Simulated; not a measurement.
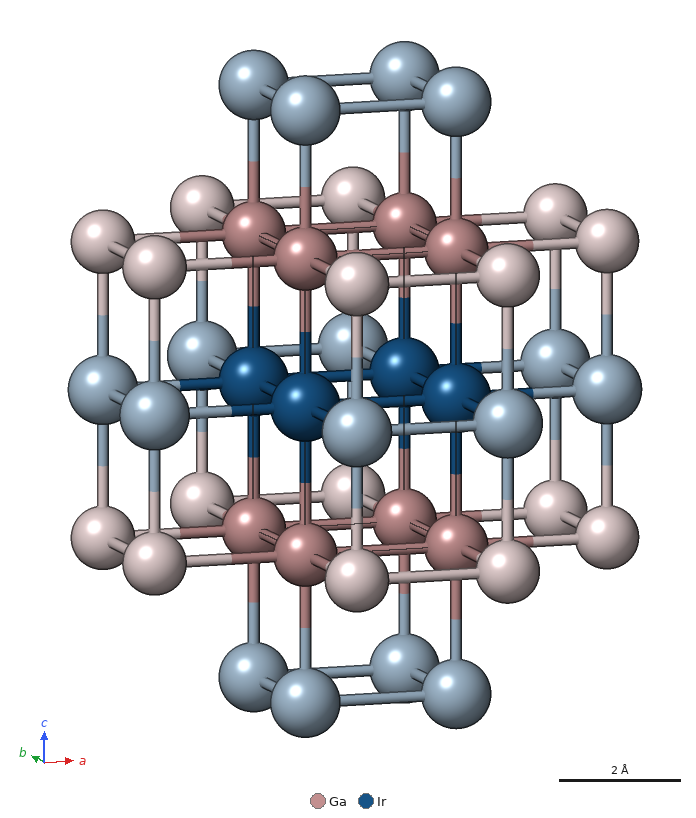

An orthographic ball-and-stick view of the structure, slightly off an axis. The edges of the conventional unit cell are marked. Bonded atoms from the next cells complete the picture, in fainter colours. Cell: a = 2.65 Å, b = 2.65 Å, c = 4.99 Å, α = 90.00°, β = 90.00°, γ = 90.00°.

The starting point was a random cell made by a generator, so it need not be a real form of the compound. Earlier steps of the study, as a rule a relaxation of our own, may have changed the cell and positions, so they can lie some per cent off the listed ones. The program was used for an electronic-structure calculation on it.

Notes on the structure:

Answer. Formula: GaIr. Space group P4/mmm (No. 123), lattice primitive tetragonal. In the cell are 1 Ga, 1 Ir, which makes 1 formula unit. Ga is coordinated by four Ga and two Ir in a distorted octahedral arrangement (about 2.6 Å to Ga, 2.5 Å to Ir). The Ir atoms are each bonded to four Ir and two Ga in a distorted octahedral arrangement (about 2.6 Å to Ir, 2.5 Å to Ga). The bonds build a three-dimensional framework.

Results below were computed with DFT PBE, scalar-relativistic, plane waves, PAW; the settings were plane waves up to 420 eV, a 20×20×12 k-point grid, Gaussian smearing of 0.1 eV, no spin polarisation.

Is the electronic structure metallic or gapped?

Answer. No gap: in this calculation bands cross the Fermi level.

How are the electrons shared out in a Bader analysis?

Answer. Ga +0.31 e; Ir -0.31 e.

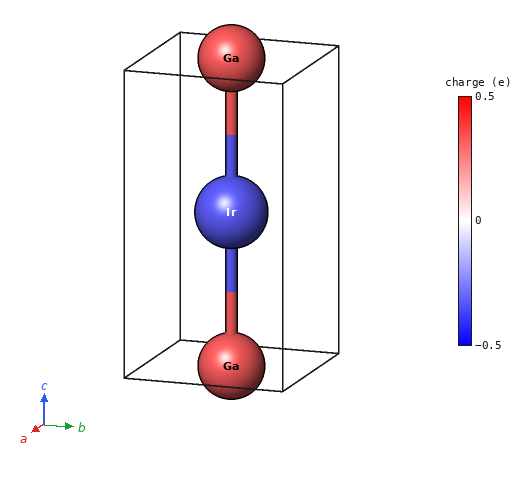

The atoms coloured by those charges. The run's cell of 2 atoms is drawn, so axes and origin can differ from the first picture.

Are forces and stress small enough to call this relaxed?

Answer. Yes. All forces vanish to within 0.01 eV/Å. The pressure is 0.0 GPa, close to zero.

Cost: the PBE single point behind this (2 atoms in its input) took 48 s on one thread of Arm Neoverse V1, with a peak memory of 0.61 GiB. Command: `dft run input.yaml --threads 1 --pin off --max-ram 2560MiB --backend cpu --events-out ev --progress --plain --runs-dir out`. The host was shared with other jobs. The program was a development build.
